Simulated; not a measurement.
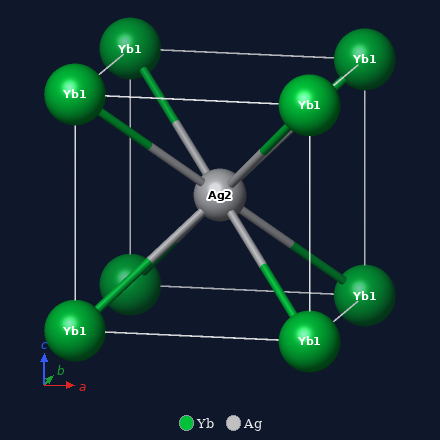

The system is YbAg (Pm-3m, No. 221; 2 atoms in the cell); the picture shows the reference structure. 
- The energy is mapped over volume and the cell's shape.
- First axis: volume per atom. Second axis: c/a of the conventional cell.
- Nothing is relaxed (symmetry fixes all fractional coordinates).
- Grid: 7 × 9 points.
- Points are written as (first, second).
- Energies are in meV/atom, from the lowest grid point.
- Level of theory: DFT PBEsol, scalar-relativistic, plane waves, PAW. Settings: cutoff 420 eV, k-mesh 14×14×14, gaussian smearing 0.15 eV, no spin polarisation.

Its coordinates:

```xyz
2
Lattice="3.5769 0.0000 0.0000 0.0000 3.5769 0.0000 0.0000 0.0000 3.5769" Properties=species:S:1:pos:R:3 pbc="T T T"
Yb    0.0000    0.0000    0.0000
Ag    1.7885    1.7885    1.7885
```

Range: volume per atom from 19.22 to 26.54 Å³; c/a of the conventional cell from 0.870 to 1.518.

Question: What landscape does the calculation give?

Answer: The lowest grid point is at (22.88 Å³, 1.000). It is the only kind of minimum in the scanned range. The highest grid point, (26.54 Å³, 1.518), lies 286 meV/atom above the lowest. Round the minimum the two coordinates are nearly uncoupled.

| c/a of the conventional cell ↓, volume per atom → | 19.22 | 20.44 | 21.66 | 22.88 | 24.10 | 25.32 | 26.54 |
| --- | --- | --- | --- | --- | --- | --- | --- |
| 1.518 | 274 | 217 | 194 | 195 | 214 | 245 | 286 |
| 1.416 | 232 | 168 | 139 | 136 | 152 | 182 | 222 |
| 1.321 | 200 | 128 | 94 | 87 | 101 | 130 | 169 |
| 1.232 | 175 | 96 | 59 | 50 | 63 | 91 | 131 |
| 1.149 | 158 | 76 | 35 | 24 | 35 | 63 | 102 |
| 1.072 | 148 | 62 | 19 | 7 | 17 | 44 | 83 |
| 1.000 | 144 | 57 | 13 | 0 | 10 | 37 | 76 |
| 0.933 | 148 | 62 | 19 | 7 | 18 | 45 | 84 |
| 0.870 | 167 | 83 | 42 | 30 | 41 | 68 | 107 |

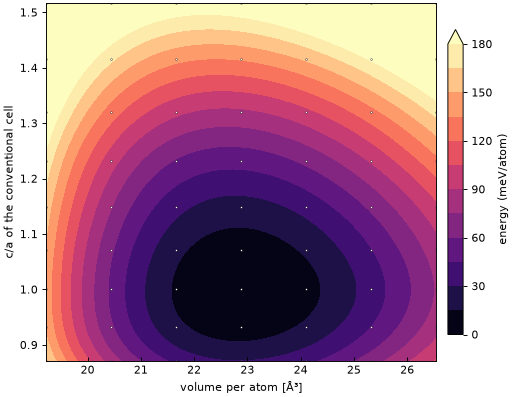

In the figure: filled contours, dots at the grid points, one colour for all values above the top of the scale. Between grid points the surface is interpolated.

Each point was launched as `dft run input.yaml --threads 2 --pin off --max-ram 5120MiB --backend cpu --events-out ev --progress --plain --runs-dir out`. The whole map (63 points run) took 10 min on 2 threads of Arm Neoverse V1, on a shared host.
